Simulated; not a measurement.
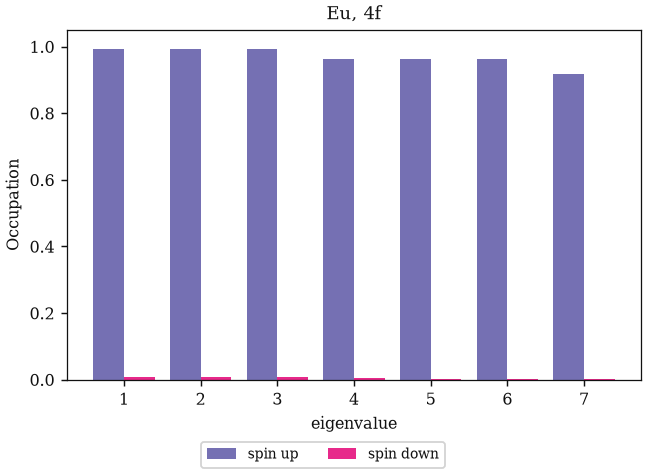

Eigenvalues of the local occupation matrix of the f shell (Löwdin-orthogonalised atomic projectors).

The material is EuTiO3, space group Pm-3m, 5 atoms in the cell, perovskite type.

Computed with an electronic-structure code: DFT PBE+U, scalar-relativistic, plane waves, PAW, Ueff = 1 eV on Eu f, spin-polarised, 5×5×5 k mesh, 420 eV cutoff, Gaussian smearing of 0.05 eV.

**What configuration do these occupations show?**

Counting eigenvalues over 0.6 as filled, Eu has 7 filled f states (f⁷), 7 up and 0 down; the eigenvalues sum to 6.8.

Start of the run: ferromagnetic start, free, symmetry kept, no search. Such runs often end in metastable states, so this need not be the lowest one. Spin-orbit coupling is left out, which matters for Eu.

Time and hardware: the run behind this (5 atoms in its input) needed 4.5 s of wall time on 4 threads of AMD EPYC 7R43 (Zen 3), with a peak memory of 0.46 GiB. The host was shared, so the time is rough. The program was a development build.
